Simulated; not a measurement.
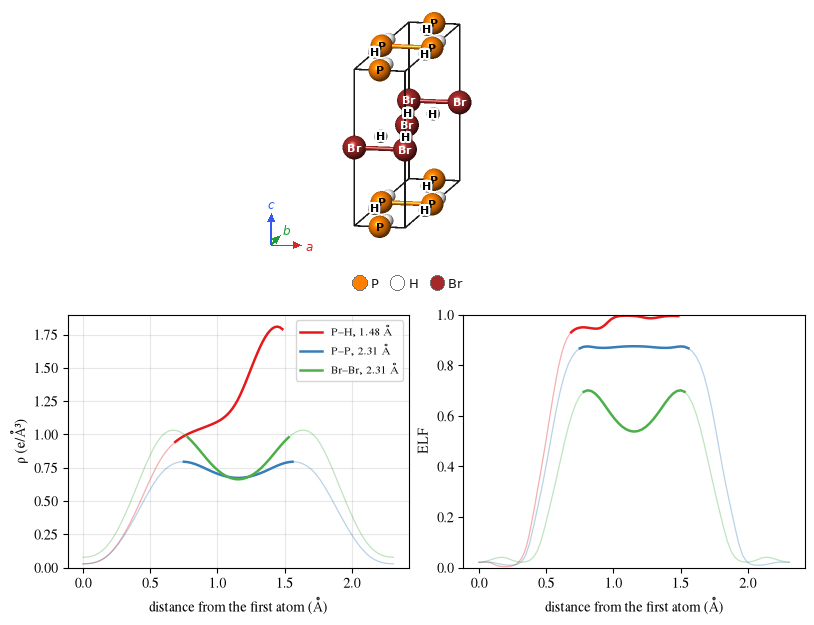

The picture shows: PH$_{4}$Br. Valence electron density and ELF along straight lines between neighbouring atoms. Thin, pale parts lie inside the atomic spheres. The structure is drawn too.

Space group Cmmm; a cell that goes back to a database of computed crystals (as listed there, or changed since), not necessarily the ambient phase; started from the LaNi4Rh-65 prototype, which need not be the ambient phase.

The calculation used an electronic-structure code, DFT, r2SCAN+rVV10, plane waves, PAW.

In a PAW calculation such maps are meaningful between the atoms, not at the nuclei.

Compare the contacts.

Answer. P–H (1.48 Å): the density is about 0.98 e/Å³ at the midpoint; the ELF climbs to about 1 towards the hydrogen, as it does in any bond to H; a covalent bond by its length.
P–P (2.31 Å): ρ is about 0.67 e/Å³ halfway; the ELF peaks at about 0.90 between the atoms (a covalent bond).
Br–Br (2.31 Å): the density is about 0.66 e/Å³ at the midpoint; the ELF peaks at about 0.70 between the atoms.

Time and hardware: the r2SCAN+rVV10 relaxation behind this (6 atoms in its input) took 2.9 min of wall time on 2 threads of AMD EPYC 7R13 (Zen 3), with a peak memory of 0.99 GiB. The host was shared with other jobs. The program was a development build.
